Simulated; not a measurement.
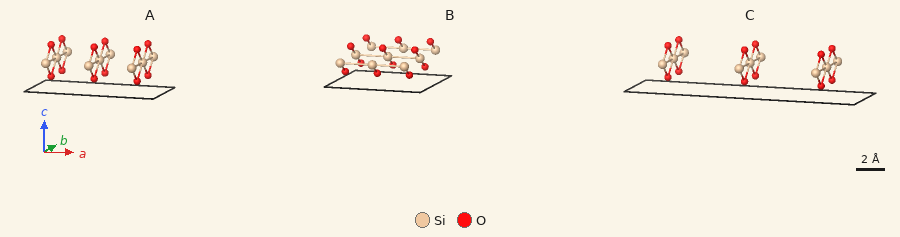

3 geometries from one relaxation of a free-standing layer of SiO2 (a generated structure, set up in P2/m) (coarse preliminary run), in shuffled order. The picture is a ball-and-stick view of the 3 × 2 repeat of the cell, outlined in the plane, without the vacuum, seen slightly off an axis.

The calculation used DFT PBE, scalar-relativistic, plane waves, PAW. Settings: plane-wave cutoff 420 eV; k-point mesh 8 × 6 × 1; occupations gaussian; smearing width 0.1 eV; no spin polarisation; cell and atoms relaxed; force threshold 0.04 eV/Å; at most 70 steps.

Order the frames from highest to lowest energy.

B, A, C. They are steps 0, 15, 52, at +5.777 eV per cell of the calculation, +0.352 eV per cell of the calculation relative to the last. Over 40 accepted moves (52 points after the start) the energy falls by 5.777 eV per cell of the calculation. Largest force component: 6.6 eV/Å at the start, 0.0011 eV/Å at the end. The SCF was repeated 12 times at an unchanged geometry on a basis and grid sized afresh for the cell, which shifted the energy by 0.222 eV per cell of the calculation at most. The largest moves, 0.55 Å, are those of O atoms. Si stays in place. In the plane the drawn cell goes a 7.242 → 17.320 Å (+139.2 %), b 7.196 → 5.009 Å (−30.4 %). Near-neighbour distances that change, for instance: Si–Si 2.414 → 5.773 Å, Si–Si 3.598 → 2.504 Å, O–Si 2.548 → 1.700 Å, O–Si 1.435 → 1.700 Å. New near contacts form, among them: O–Si (2.55 → 1.70 Å), Si–Si (3.60 → 2.50 Å). Near contacts open, among them: Si–Si (2.41 → 5.77 Å). The program noted that it reset the height of the cell. Cost: 2.7 min on 1 thread of Intel(R) Xeon(R) 6975P-C (Granite Rapids) (shared host), peak memory 0.56 GiB.
